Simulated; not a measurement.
## Run report: Co, geometry relaxation

The run: geometry relaxation of Co (Im-3m, 1 atom in the cell). Method and program: DFT, RPBE, plane waves (420 eV) with PAW, scalar-relativistic, no spin polarisation.

The structure was built on a prototype by a generator; it need not be a known phase.

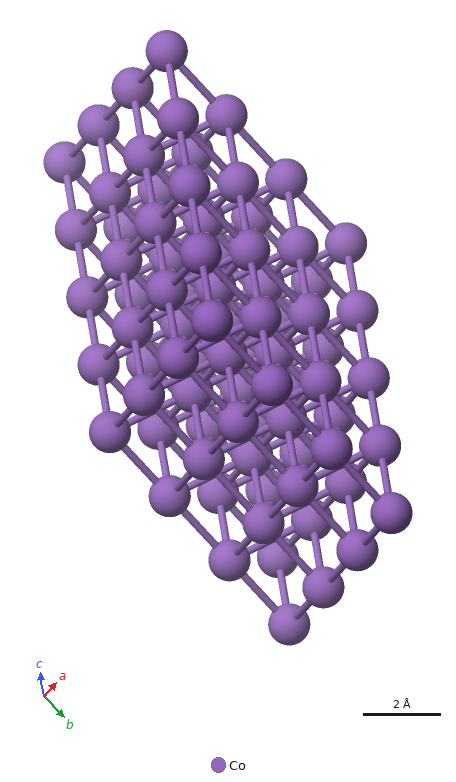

*The input geometry (ball-and-stick view of the cell of the calculation, repeated 3 × 3 × 4, seen at an oblique angle).*

**Results in brief**

| quantity | value |
| --- | --- |
| outcome | converged |
| space group (tolerance 0.01 Å) | Im-3m (229) |
| electrons treated | 17 |
| free energy | −5130.6238 eV |
| Fermi energy | 18.667 eV |
| pressure | 0.00 GPa |
| final volume | 10.84 Å³ |
| largest force (length of the vector) at the end | under 0.001 eV/Å |
| final cell | a = 2.415 Å, b = 2.415 Å, c = 2.415 Å, α = 109.47°, β = 109.47°, γ = 109.47° |
| hardware | 2 threads of Arm Neoverse V1, 24 GiB of memory available, shared host |
| wall time | 4.9 s (CPU time 8.8 s) |
| peak memory | 0.3 GiB |

**Remarks**

The run has no spin polarisation, so a magnetic state may lie lower.

**The input**
```yaml
crystal:
  lattice:
    - [-1.4041371717, 1.4041371717, 1.4041371717]
    - [1.4041371717, -1.4041371717, 1.4041371717]
    - [1.4041371717, 1.4041371717, -1.4041371717]
  atoms:
    - { symbol: Co, position: [0.0, 0.0, 0.0] }
hamiltonian:
  xc: rpbe
  pseudopotentials:
    kind: paw
    paw:
      Co: "pseudopotentials/Co.paw"
basis:
  ecutwfc: 420
  fft_grid_basis: typed
kpoints:
  mp_grid: { grid: [16, 16, 16], shift: [0, 0, 0] }
magnetization:
  spin_polarized: false
scf:
  occupations: { method: fermi_dirac, width: 0.1 }
relax:
  max_steps: 60
  f_tol: 0.01
  cell: {}
output:
  write_density: true
  write_potential: true
  elf: true
  volumetric_format: npy
```

Launched with:
```bash
dft run input.yaml --threads 2 --pin off --max-ram 5120MiB --backend cpu --events-out ev --progress --plain --runs-dir out
```

**Log**
```
Engine: dft, aarch64-unknown-linux-gnu
Pseudopotentials: kind: paw
Pseudopotential: Co, paw, valence charge 17, recommended cutoff 420 eV (normal), [file]
Functional definition: RPBE
  parameter kappa = 0.804
  parameter beta = 0.06672455060314922
  exchange = rpbe_x(kappa = kappa, mu = beta*pi^2/3)
  correlation = pbe_c(beta = beta)
Crystal: 1 atoms, lattice volume = 11.074 Å³
Basis set: ecut = 420 eV, 225 PW (Γ), exchange–correlation on 36×36×36 points (8 copies of the dense FFT grid, shifted against one another)
Bands: 13, of which v1, the nominal top of the filled ones, is band 9 counted from 1 (8 counted from 0)
Symmetry: 48 space group operations
Space group: Im-3m (ITA 229), of the structure as read, at distance tolerance 2.2e-5 Å
k-points: 145 of 4096
Non-local potential: Co, projectors of the file, l = 0: 3, l = 1: 2, l = 2: 3, l = 3: 1
PAW form: soft (Blöchl's): semilocal exchange-correlation on the pseudo side does not see the compensation charge
PAW frozen core: Co, regenerated for the run's functional, and the local potential with it (the file was generated under x = pbe(κ = 0.804, μ = 0.2195149727645171), c = pbe(β = 0.06672455060314922))
PAW one-centre angular grid: Co, 590 points (default); XC on 64 Gauss nodes
Initial density: superposition of atomic densities (neutral atoms: chi_scale 0, normalization atom), corrected by the library's trained network
Initial wavefunctions: pseudopotential atomic-orbital guess
Functional: x = rpbe, c = pbe(β = 0.06672455060314922)
SCF iter   1: F=—  HF=-5130.621009 eV  |F-HF|=—  |Δ(HF+E_count)|=         —  Δρ=7.93e-3  dr2=3.24e-3  ethr=1.77e-3  ⟨swp⟩=5.1  Hψ=9417  notcnv=0
preconditioner: auto → none  [metal: Δε(μ)=0.010 eV  Ē_g=13.175 eV  σ=0.100 eV  W_gap=0.03  n_scr=0 (ndim 8)  ℏωp=33.5 eV  f_vac=0.000  D(μ)=3.73/eV (n_scr^D=86)]
SCF iter   2: F=—  HF=-5130.620630 eV  |F-HF|=—  |Δ(HF+E_count)|=   3.79e-4  Δρ=1.42e-3  dr2=5.91e-5  ethr=1.90e-5  ⟨swp⟩=1.3  Hψ=3338  notcnv=0
SCF iter   3: F=—  HF=-5130.620666 eV  |F-HF|=—  |Δ(HF+E_count)|=   3.55e-5  Δρ=5.13e-4  dr2=5.30e-6  ethr=3.47e-7  ⟨swp⟩=2.1  Hψ=2896  notcnv=0
iter 4 did not close the SCF: its close was put off for the readings that it lacked (scf_convergence_deferred on its scf_iter line)
SCF iter   4: F=-5130.620674 eV  HF=-5130.620674 eV  |F-HF|=2.02e-8  |Δ(HF+E_count)|=   7.80e-6  Δρ=2.72e-5  dr2=2.84e-8  ethr=3.12e-8  ⟨swp⟩=2.0  Hψ=2585  notcnv=0
iter 5 did not close the SCF: its close was put off for the readings that it lacked (scf_convergence_deferred on its scf_iter line)
SCF iter   5: F=-5130.620674 eV  HF=-5130.620674 eV  |F-HF|=5.98e-10  |Δ(HF+E_count)|=   1.58e-9  Δρ=3.84e-6  dr2=6.91e-10  ethr=1.67e-10  ⟨swp⟩=2.2  Hψ=3117  notcnv=0
SCF iter   6: F=-5130.620674 eV  HF=-5130.620674 eV  |F-HF|=1.55e-11  |Δ(HF+E_count)|=  1.36e-10  Δρ=7.56e-7  dr2=2.32e-11  ethr=4.07e-12  ⟨swp⟩=4.2  Hψ=8894  notcnv=0
SCF 1 converged in 6 iterations: F = -5130.620674 eV  dr2 = 2.32e-11
  greatest PAW one-centre occupation: 1.000 electrons in one spin orbital (limit 2), on the Co atom at site 0 (counted from 0), in its partial waves of l = 0
relax step   1: F+E_penalty+E_count = -5130.62067372 eV  Δ(F+E_penalty+E_count) = +0.000e0 eV  max|allowed force component| = 0.000e0 eV/Å  Δτ_max = 0.0000 Å  P = -4.311 GPa  Ω = 11.074 Å³  (6 SCF iters, dr2 threshold 1.00e-7 eV, accepted)
Crystal: 1 atoms, lattice volume = 10.946 Å³
Basis set: ecut = 420 eV, 201 PW (Γ), exchange–correlation on 36×36×36 points (8 copies of the dense FFT grid, shifted against one another)
Initial density: handed on by an earlier stage of this run
Initial wavefunctions: those handed on with the density
iter 1 solved again at ethr=2.51e-6 eV; its pass at ethr=3.10e-3 eV (dr2=4.27e-4 eV) is discarded
SCF iter   1: F=—  HF=-5130.623394 eV  |F-HF|=—  |Δ(HF+E_count)|=         —  Δρ=2.67e-3  dr2=4.92e-4  ethr=2.51e-6  ⟨swp⟩=2.1  Hψ=12511  notcnv=0
preconditioner: auto → none  [metal: Δε(μ)=0.012 eV  Ē_g=13.274 eV  σ=0.100 eV  W_gap=0.03  n_scr=0 (ndim 8)  ℏωp=33.7 eV  f_vac=0.000  D(μ)=3.69/eV (n_scr^D=86)]
SCF iter   2: F=—  HF=-5130.623300 eV  |F-HF|=—  |Δ(HF+E_count)|=   9.39e-5  Δρ=3.70e-4  dr2=1.13e-5  ethr=2.51e-6  ⟨swp⟩=2.0  Hψ=2424  notcnv=0
SCF iter   3: F=—  HF=-5130.623298 eV  |F-HF|=—  |Δ(HF+E_count)|=   1.98e-6  Δρ=9.03e-5  dr2=3.43e-7  ethr=6.64e-8  ⟨swp⟩=2.1  Hψ=2552  notcnv=0
iter 4 did not close the SCF: its close was put off for the readings that it lacked (scf_convergence_deferred on its scf_iter line)
SCF iter   4: F=-5130.623298 eV  HF=-5130.623298 eV  |F-HF|=1.78e-8  |Δ(HF+E_count)|=   1.25e-7  Δρ=2.33e-5  dr2=1.10e-8  ethr=2.02e-9  ⟨swp⟩=2.0  Hψ=2605  notcnv=0
iter 5 did not close the SCF: its close was put off for the readings that it lacked (scf_convergence_deferred on its scf_iter line)
SCF iter   5: F=-5130.623298 eV  HF=-5130.623298 eV  |F-HF|=3.32e-10  |Δ(HF+E_count)|=   1.87e-8  Δρ=1.69e-6  dr2=9.12e-11  ethr=6.50e-11  ⟨swp⟩=2.0  Hψ=3157  notcnv=0
SCF iter   6: F=-5130.623298 eV  HF=-5130.623298 eV  |F-HF|=1.00e-11  |Δ(HF+E_count)|=  3.09e-11  Δρ=3.68e-7  dr2=5.88e-12  ethr=1.00e-12  ⟨swp⟩=3.8  Hψ=8996  notcnv=0
SCF 2 converged in 6 iterations: F = -5130.623298 eV  dr2 = 5.88e-12
relax step   2: F+E_penalty+E_count = -5130.62329838 eV  Δ(F+E_penalty+E_count) = -2.625e-3 eV  max|allowed force component| = 0.000e0 eV/Å  Δτ_max = 0.0000 Å  P = -1.978 GPa  Ω = 10.946 Å³  energy of the carried Pulay correction = +1.118e-4 eV  (6 SCF iters, accepted)
Crystal: 1 atoms, lattice volume = 10.840 Å³
iter 1 solved again at ethr=1.71e-6 eV; its pass at ethr=3.10e-3 eV (dr2=2.90e-4 eV) is discarded
SCF iter   1: F=—  HF=-5130.624089 eV  |F-HF|=—  |Δ(HF+E_count)|=         —  Δρ=2.21e-3  dr2=3.35e-4  ethr=1.71e-6  ⟨swp⟩=2.1  Hψ=12510  notcnv=0
preconditioner: auto → none  [metal: Δε(μ)=0.012 eV  Ē_g=13.378 eV  σ=0.100 eV  W_gap=0.03  n_scr=0 (ndim 8)  ℏωp=33.8 eV  f_vac=0.000  D(μ)=3.65/eV (n_scr^D=78)]
SCF iter   2: F=—  HF=-5130.624026 eV  |F-HF|=—  |Δ(HF+E_count)|=   6.29e-5  Δρ=3.03e-4  dr2=7.51e-6  ethr=1.71e-6  ⟨swp⟩=2.0  Hψ=2438  notcnv=0
SCF iter   3: F=—  HF=-5130.624025 eV  |F-HF|=—  |Δ(HF+E_count)|=   9.38e-7  Δρ=7.59e-5  dr2=2.29e-7  ethr=4.42e-8  ⟨swp⟩=2.1  Hψ=2585  notcnv=0
iter 4 did not close the SCF: its close was put off for the readings that it lacked (scf_convergence_deferred on its scf_iter line)
SCF iter   4: F=-5130.624025 eV  HF=-5130.624025 eV  |F-HF|=1.29e-8  |Δ(HF+E_count)|=   1.19e-7  Δρ=1.98e-5  dr2=9.17e-9  ethr=1.35e-9  ⟨swp⟩=2.0  Hψ=2629  notcnv=0
iter 5 did not close the SCF: its close was put off for the readings that it lacked (scf_convergence_deferred on its scf_iter line)
SCF iter   5: F=-5130.624025 eV  HF=-5130.624025 eV  |F-HF|=1.41e-10  |Δ(HF+E_count)|=   1.35e-8  Δρ=1.23e-6  dr2=2.37e-11  ethr=5.40e-11  ⟨swp⟩=2.0  Hψ=3140  notcnv=0
SCF iter   6: F=-5130.624025 eV  HF=-5130.624025 eV  |F-HF|=4.55e-12  |Δ(HF+E_count)|=  1.36e-11  Δρ=2.50e-7  dr2=2.72e-12  ethr=1.00e-12  ⟨swp⟩=3.9  Hψ=8815  notcnv=0
SCF 3 converged in 6 iterations: F = -5130.624025 eV  dr2 = 2.72e-12
relax step   3: F+E_penalty+E_count = -5130.62402524 eV  Δ(F+E_penalty+E_count) = -7.269e-4 eV  max|allowed force component| = 0.000e0 eV/Å  Δτ_max = 0.0000 Å  P = +0.079 GPa  Ω = 10.840 Å³  energy of the carried Pulay correction = +2.056e-4 eV  (6 SCF iters, accepted)
Crystal: 1 atoms, lattice volume = 10.844 Å³
iter 1 solved again at ethr=2.42e-9 eV; its pass at ethr=3.10e-3 eV (dr2=4.11e-7 eV) is discarded
SCF iter   1: F=—  HF=-5130.624021 eV  |F-HF|=—  |Δ(HF+E_count)|=         —  Δρ=8.45e-5  dr2=4.90e-7  ethr=2.42e-9  ⟨swp⟩=2.1  Hψ=12055  notcnv=0
preconditioner: auto → none  [metal: Δε(μ)=0.012 eV  Ē_g=13.381 eV  σ=0.100 eV  W_gap=0.03  n_scr=0 (ndim 8)  ℏωp=33.8 eV  f_vac=0.000  D(μ)=3.65/eV (n_scr^D=78)]
iter 2 did not close the SCF: its close was put off for the readings that it lacked (scf_convergence_deferred on its scf_iter line)
SCF iter   2: F=-5130.624023 eV  HF=-5130.624023 eV  |F-HF|=8.25e-9  |Δ(HF+E_count)|=   1.78e-6  Δρ=1.17e-5  dr2=1.13e-8  ethr=2.42e-9  ⟨swp⟩=2.1  Hψ=2463  notcnv=0
iter 3 did not close the SCF: its close was put off for the readings that it lacked (scf_convergence_deferred on its scf_iter line)
SCF iter   3: F=-5130.624023 eV  HF=-5130.624023 eV  |F-HF|=1.36e-11  |Δ(HF+E_count)|=   2.41e-9  Δρ=2.90e-6  dr2=3.26e-10  ethr=6.66e-11  ⟨swp⟩=2.1  Hψ=2612  notcnv=0
iter 4 did not close the SCF: its close was put off for the readings that it lacked (scf_convergence_deferred on its scf_iter line)
SCF iter   4: F=-5130.624023 eV  HF=-5130.624023 eV  |F-HF|=2.00e-11  |Δ(HF+E_count)|=  1.84e-10  Δρ=7.42e-7  dr2=1.33e-11  ethr=1.92e-12  ⟨swp⟩=2.0  Hψ=2627  notcnv=0
iter 5 did not close the SCF: its close was put off for the readings that it lacked (scf_convergence_deferred on its scf_iter line)
SCF iter   5: F=-5130.624023 eV  HF=-5130.624023 eV  |F-HF|=0.00e0  |Δ(HF+E_count)|=  1.91e-11  Δρ=4.90e-8  dr2=2.23e-14  ethr=1.00e-12  ⟨swp⟩=1.0  Hψ=1885  notcnv=0
SCF iter   6: F=-5130.624023 eV  HF=-5130.624023 eV  |F-HF|=9.09e-13  |Δ(HF+E_count)|=  9.09e-13  Δρ=1.22e-8  dr2=6.37e-15  ethr=1.00e-12  ⟨swp⟩=3.4  Hψ=6988  notcnv=0
SCF 4 converged in 6 iterations: F = -5130.624023 eV  dr2 = 6.37e-15
relax step   4: F+E_penalty+E_count = -5130.62402263 eV  Δ(F+E_penalty+E_count) = +2.617e-6 eV  max|allowed force component| = 0.000e0 eV/Å  Δτ_max = 0.0000 Å  P = -0.001 GPa  Ω = 10.844 Å³  energy of the carried Pulay correction = +2.020e-4 eV  (6 SCF iters, accepted)
Initial wavefunctions: pseudopotential atomic-orbital guess (no wavefunctions were taken with the density)
iter 1 solved again at ethr=4.80e-9 eV; its pass at ethr=3.10e-3 eV (dr2=8.15e-7 eV) is discarded
SCF iter   1: F=—  HF=-5130.623837 eV  |F-HF|=—  |Δ(HF+E_count)|=         —  Δρ=1.33e-4  dr2=2.27e-7  ethr=4.80e-9  ⟨swp⟩=3.1  Hψ=15270  notcnv=0
preconditioner: auto → none  [metal: Δε(μ)=0.012 eV  Ē_g=13.380 eV  σ=0.100 eV  W_gap=0.03  n_scr=0 (ndim 8)  ℏωp=33.8 eV  f_vac=0.000  D(μ)=3.65/eV (n_scr^D=78)]
SCF iter   2: F=—  HF=-5130.623839 eV  |F-HF|=—  |Δ(HF+E_count)|=   1.86e-6  Δρ=5.95e-5  dr2=4.06e-8  ethr=1.34e-9  ⟨swp⟩=1.0  Hψ=1885  notcnv=0
SCF iter   3: F=—  HF=-5130.623839 eV  |F-HF|=—  |Δ(HF+E_count)|=  2.07e-10  Δρ=8.22e-6  dr2=2.28e-9  ethr=2.39e-10  ⟨swp⟩=1.3  Hψ=1942  notcnv=0
SCF iter   4: F=—  HF=-5130.623839 eV  |F-HF|=—  |Δ(HF+E_count)|=  1.49e-10  Δρ=7.32e-7  dr2=2.98e-11  ethr=1.34e-11  ⟨swp⟩=2.6  Hψ=2842  notcnv=0
iter 5 did not close the SCF: its close was put off for the readings that it lacked (scf_convergence_deferred on its scf_iter line)
SCF iter   5: F=-5130.623839 eV  HF=-5130.623839 eV  |F-HF|=0.00e0  |Δ(HF+E_count)|=  4.55e-12  Δρ=1.65e-7  dr2=8.93e-13  ethr=1.00e-12  ⟨swp⟩=1.0  Hψ=1888  notcnv=0
SCF iter   6: F=-5130.623839 eV  HF=-5130.623839 eV  |F-HF|=9.09e-13  |Δ(HF+E_count)|=  9.09e-13  Δρ=1.36e-8  dr2=5.25e-15  ethr=1.00e-12  ⟨swp⟩=3.4  Hψ=7029  notcnv=0
SCF 5 converged in 6 iterations: F = -5130.623839 eV  dr2 = 5.25e-15
relax step   5: F+E_penalty+E_count = -5130.62383878 eV  Δ(F+E_penalty+E_count) = +1.838e-4 eV  max|allowed force component| = 0.000e0 eV/Å  Δτ_max = 0.0000 Å  P = -0.001 GPa  Ω = 10.844 Å³  stress off target by 1.18e-3 GPa  SCF on the basis re-selected at this cell (its energy is not comparable with the rows above)  (6 SCF iters)
```

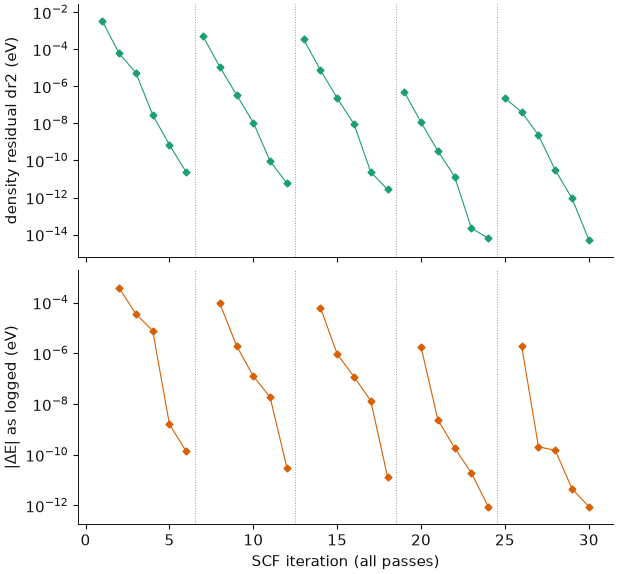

*Convergence of the self-consistent field: density residual dr2 and size of the energy change against the SCF iteration. The dotted lines part the SCF passes of the relaxation: geometry steps, rejected trials and re-solves on a re-selected basis.*

The 5 passes take 6 iterations each, 30 in all.

```
basis re-selected at this cell: Δ(F+E_penalty+E_count) = +1.838e-4 eV, ΔP = +0.000 GPa vs the last step (what re-selecting the basis moved, of the pressure what is left beyond the Pulay correction that the steps carried, after the strain that the cell walked since its last selection, with what the two solves' SCF thresholds leave and, on support functions, any second-order correction that the steps lacked; it is no measure of the basis error at this ecutwfc). This SCF's stress stands 1.18e-3 GPa from its target on what of the cell is left free (relax.cell.stress_tol is 5.00e-2 GPa) and its largest allowed force component is 0.00e0 eV/Å (relax.f_tol is 1.00e-2 eV/Å): within both
SCF converged after 6 iterations
Free energy (F): -5130.623839 eV
Harris-Foulkes:  -5130.623839 eV  (|F-HF|=9.09e-13)
Internal energy: -5130.508143 eV  (E = F + TS)
E sigma→0 (E₀):  -5130.565991 eV
Entropy (-TS):   -0.115696 eV (-115.696 meV/atom)
Fermi energy:    18.666848 eV
--- Per-component energies (eV) ---
  E_band       = -241.112033
  E_kinetic    = 453.887090
  E_local      = -2832.093378  (includes V_loc(G=0)·N_el)
  E_nonlocal   = 453.697035
  E_hartree    = 1188.353810
  E_xc         = -159.096744
  E_vxc        = -205.000593  (∫ρ·V_xc dr)
  E_paw        = -1519.903068  (= ΣΔE_a)
  E_vpaw       = -488.309880  (= ΣTr[D̂ρ^β])
  E_aug_tail   = 0.000078  (compensation charges beyond the density's cutoff)
  E_ewald      = -2715.306646
  E_core_change = -0.046320  (= ΣΔE_core)
  E_smearing   = -0.115696  (= −TS)
  E_closure    = 0.000000  (closes the sum)
  Σ components = -5130.623839   (vs F -5130.623839, Δ=0.00e0)
--- Forces (eV/Å), atoms counted from 1 ---
  atom   1  Co    -0.00000000     0.00000000     0.00000000
  max |Σ_I F_I| component: 2.34e-31 eV/Å
--- Stress (GPa, compression-positive) ---
       -0.001180      -0.000000       0.000000
        0.000000      -0.001180       0.000000
       -0.000000       0.000000      -0.001180
  P = ⅓ Tr σ = -0.0012 GPa (-0.012 kbar)
--- Band table (eV; the first three rows and the last of 145) ---
  k-point 0: bands = ["-76.3641", "-39.3707", "-39.3707", "-39.3707", "9.8037", "16.8976", "16.8976", "16.8976", "18.3956", "18.3956", "44.1742", "44.1742", "44.1742"]
  k-point 1: bands = ["-76.3618", "-39.3839", "-39.3751", "-39.3707", "9.9689", "16.8530", "16.8927", "16.9827", "18.3499", "18.3992", "43.0954", "43.9360", "44.0517"]
  k-point 2: bands = ["-76.3551", "-39.4213", "-39.3877", "-39.3706", "10.4538", "16.7276", "16.8640", "17.2302", "18.2464", "18.4109", "40.6652", "43.0695", "43.7571"]
  k-point 144: bands = ["-76.2577", "-39.6177", "-39.6177", "-39.6177", "14.4973", "14.4973", "19.2735", "19.2735", "19.2735", "28.6572", "28.6572", "28.6572", "34.6795"]
--- Relaxed structure (4 steps of the walk, 4 accepted, 1 SCFs on fresh bases) ---
  F+E_penalty+E_count = -5130.62383878 eV   max|allowed force component| = 0.000e0 eV/Å   (the final SCF, on the basis selected at the relaxed cell)
  cell:  # Å, volume = 10.8443 Å³
    - [-1.3943785207254538, 1.3943785207254538, 1.3943785207254538]
    - [1.3943785207254538, -1.3943785207254538, 1.3943785207254538]
    - [1.3943785207254538, 1.3943785207254538, -1.3943785207254538]
  atoms:
    - { symbol: Co, position: [0.0, 0.0, 0.0] }
```

**Trajectory as extended XYZ (Å, eV, eV/Å), 5 frames, from step=1 to step=5**
```
1
Lattice="-1.4041 1.4041 1.4041 1.4041 -1.4041 1.4041 1.4041 1.4041 -1.4041" Properties=species:S:1:pos:R:3:forces:R:3 step=1 energy=-5130.62067 pressure_GPa=-4.31
Co    0.0000    0.0000    0.0000    0.0000   0.0000   0.0000
1
Lattice="-1.3987 1.3987 1.3987 1.3987 -1.3987 1.3987 1.3987 1.3987 -1.3987" Properties=species:S:1:pos:R:3:forces:R:3 step=2 energy=-5130.62330 pressure_GPa=-1.98
Co    0.0000    0.0000    0.0000    0.0000   0.0000   0.0000
1
Lattice="-1.3942 1.3942 1.3942 1.3942 -1.3942 1.3942 1.3942 1.3942 -1.3942" Properties=species:S:1:pos:R:3:forces:R:3 step=3 energy=-5130.62403 pressure_GPa=0.08
Co    0.0000    0.0000    0.0000    0.0000   0.0000   0.0000
1
Lattice="-1.3944 1.3944 1.3944 1.3944 -1.3944 1.3944 1.3944 1.3944 -1.3944" Properties=species:S:1:pos:R:3:forces:R:3 step=4 energy=-5130.62402 pressure_GPa=-0.00
Co    0.0000    0.0000    0.0000    0.0000   0.0000   0.0000
1
Lattice="-1.3944 1.3944 1.3944 1.3944 -1.3944 1.3944 1.3944 1.3944 -1.3944" Properties=species:S:1:pos:R:3:forces:R:3 step=5 energy=-5130.62384 pressure_GPa=-0.00
Co    0.0000    0.0000    0.0000    0.0000   0.0000   0.0000
```
